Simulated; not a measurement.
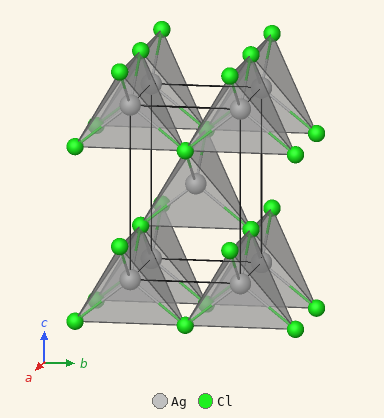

Shown here is a polyhedral view of the crystal, taken slightly off an axis. The frame is the conventional unit cell; atoms at its boundary are shown with their periodic copies. A few atoms beyond the faces are included.

AgCl, space group I-4m2 (No. 119), a = 4.061 Å, b = 4.061 Å, c = 6.440 Å, α = 90.00°, β = 90.00°, γ = 90.00°. Origin of the cell: a structure type filled with these elements by a generator (whether the compound takes this form wasn't checked). The cell was then strained or its atoms displaced on purpose. The program was used for an electronic-structure calculation on it.

This one geometry was computed with an electronic-structure code (DFT, plane waves, PAW) at three levels of theory: PBE, r2SCAN and HSE06. It was relaxed with r2SCAN and then strained.

### How does the band gap change with the level of theory?

PBE: a gap of 1.20 eV, direct; r2SCAN: a gap of 1.60 eV, direct; HSE06: a gap of 2.66 eV, direct.

### Collect the results in a table.

| level | cutoff (eV) | k-mesh of the run's cell | gap (eV) | pressure (GPa) |
| --- | --- | --- | --- | --- |
| PBE | 420 | 8×8×8 | 1.20 | 1.3 |
| r2SCAN | 500 | 8×8×8 | 1.60 | 0.1 |
| HSE06 | 420 | 6×6×6 | 2.66 | 1.2 |

Gaps are taken on the k-mesh, the band path or extra points of each run.

Wall time of the runs with 2 atoms in the input: PBE single point, 0.94 s; r2SCAN single point, 2 s; HSE06 single point, 20 s. They ran on 4 threads (processor not recorded). Launch command: `dft run input.yaml --threads 4 --pin off --max-ram 3686MiB --backend cpu --events-out ev --progress --plain --runs-dir out`. Each time covers all that its run computed. The program was a development build.
